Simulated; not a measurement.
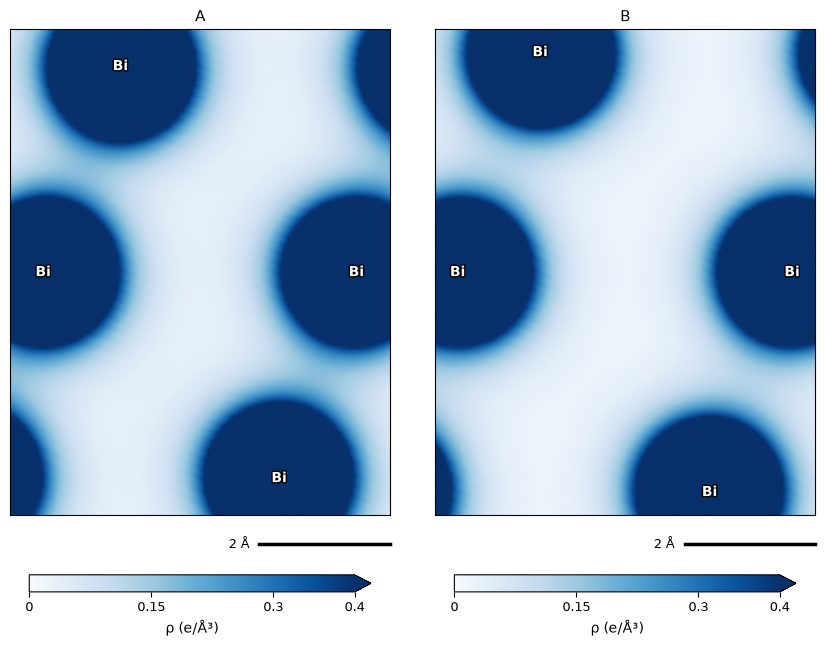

Bi. The valence pseudo-density of two cells that differ in size, on the (001) plane of each (indices in the axes of the calculation cell), at one length scale and on one colour scale: B has 41.1 Å³ an atom and A 33.8.

Level of theory: DFT, BLYP, plane waves (420 eV) with PAW, scalar-relativistic.

The density is the valence pseudo-density of a PAW calculation; it isn't the true density close to the nuclei.

**What changes from the larger cell to the smaller?**

From the larger cell to the smaller, one Bi–Bi contact goes from 3.59 to 3.37 Å, and the density at its midpoint from 0.12 to 0.17 e/Å³; the pressure goes from −3.3 to 4.0 GPa.

Run times: of two timed runs behind this (BLYP equation of state; inputs of 2 atoms), the shorter needed 14 s of wall time and the longer 18 s, on 2 threads of Arm Neoverse V1. The hosts were shared, and the program was a development build.
